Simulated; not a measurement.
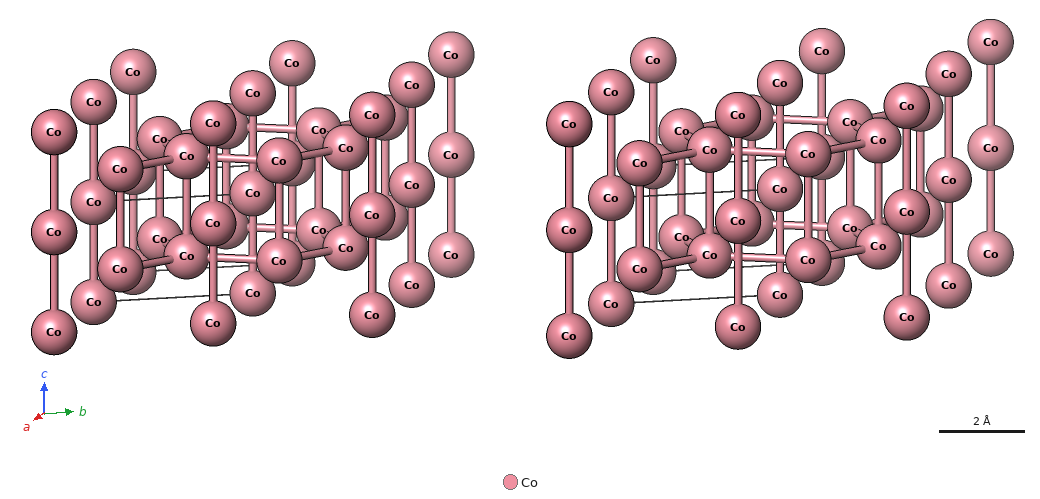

Two geometries of crystalline Co (built on the omega_191 type) (coarse preliminary run), drawn at one scale. One is the start of a relaxation, the other its converged end. A ball-and-stick model of the cell of the calculation, repeated 2 × 2 × 2 with one cell outlined, seen slightly off an axis.

Method: DFT PBEsol, scalar-relativistic, plane waves, PAW. (plane-wave cutoff 420 eV; k-point mesh 6 × 6 × 6; occupations gaussian; smearing width 0.1 eV; collinear spin; cell and atoms relaxed; force threshold 0.04 eV/Å; at most 70 steps)

Question: Which geometry has the lower energy?

Answer: The left one is the relaxed one. Case: omega type (P6/mmm, No. 191). After 4 accepted moves (5 points after the start) the energy has fallen by 203 meV per atom. All forces vanish by symmetry, so only the cell relaxes. Pressure: −27.31 GPa at the start and −0.04 GPa at the end. The SCF was repeated once at an unchanged geometry on a basis and grid sized afresh for the cell, which shifted the energy by 1.6 meV per atom at most. The atoms keep their places relative to the cell (all moves are under 0.005 Å). The volume changes by −16.0 %, with a = b 4.144 → 3.907 Å (−5.7 %), c 2.541 → 2.401 Å (−5.5 %). Among the contacts that change: Co–Co 2.541 → 2.401 Å, Co–Co 2.393 → 2.256 Å. The space group stays P6/mmm (No. 191). The run took roughly 40 core-seconds on a shared host.

Limits of the set-up: the k-point mesh may be coarse for a cell with partly filled bands.
